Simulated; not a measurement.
```
CELL_PARAMETERS angstrom
3.54757 0.00000 0.00000
-1.77379 3.07229 0.00000
0.00000 0.00000 16.31003
ATOMIC_POSITIONS crystal
Zr 0.00000 0.00000 0.75000
B 0.66667 0.33333 0.82630
Zr 0.33333 0.66667 0.91336
B 0.00000 0.00000 0.00000
Zr 0.66667 0.33333 0.08664
B 0.33333 0.66667 0.17370
Zr 0.00000 0.00000 0.25000
B 0.33333 0.66667 0.32630
Zr 0.66667 0.33333 0.41336
B 0.00000 0.00000 0.50000
Zr 0.33333 0.66667 0.58664
B 0.66667 0.33333 0.67370
```

Space group P6₃/mmc; a generated structure, not necessarily the stable one.

These are results of DFT r2SCAN, scalar-relativistic, plane waves, PAW, not measurements.

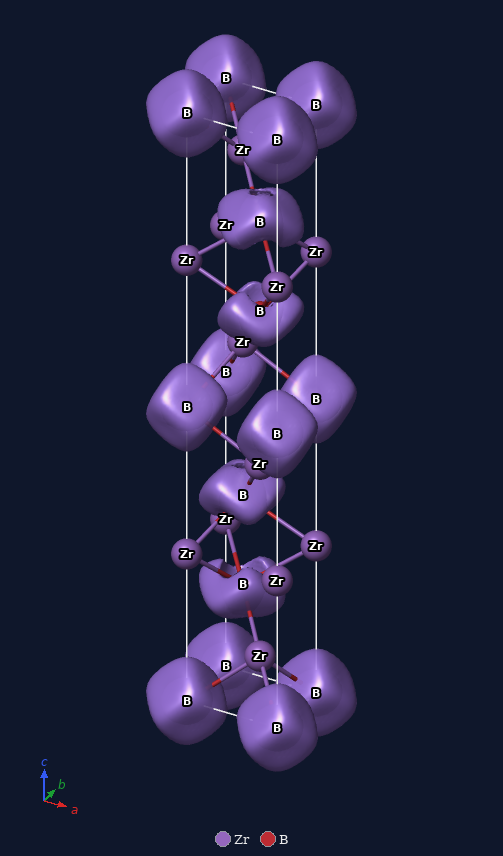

ZrB. Isosurface of the ELF at 0.7 (purple), seen slightly off an axis. Only the valence region is drawn (cores and ρ < 0.01 e/Å³ removed). Sticks mark near contacts.

Core electrons are frozen (PAW), and the valence fields are smoothed inside the atomic spheres.

**What do the ELF domains correspond to?**

The surface consists of six regions wrapped around B (the valence shell of each), counted in one cell of 12 atoms. Any copies at cell faces, edges or corners count once.

Values along some short contacts:
Zr–B (2.40 Å): the ELF peaks at about 0.70 in the valence shell of B, 0.7 Å from its nucleus, and is about 0.20 at the midpoint. Zr–B (2.49 Å): the ELF peaks at about 0.75 in the valence shell of B, 0.8 Å from its nucleus, and is about 0.25 at the midpoint.

The r2SCAN cell relaxation behind this (12 atoms in its input) took 4.4 min (wall time) on one thread of Intel Xeon Platinum 8488C (Sapphire Rapids), with a peak memory of 1.1 GiB. Command: `dft run input.yaml --threads 1 --pin off --max-ram 2560MiB --backend cpu --events-out ev --progress --plain --runs-dir out`. The host was shared, and the program was a development build.
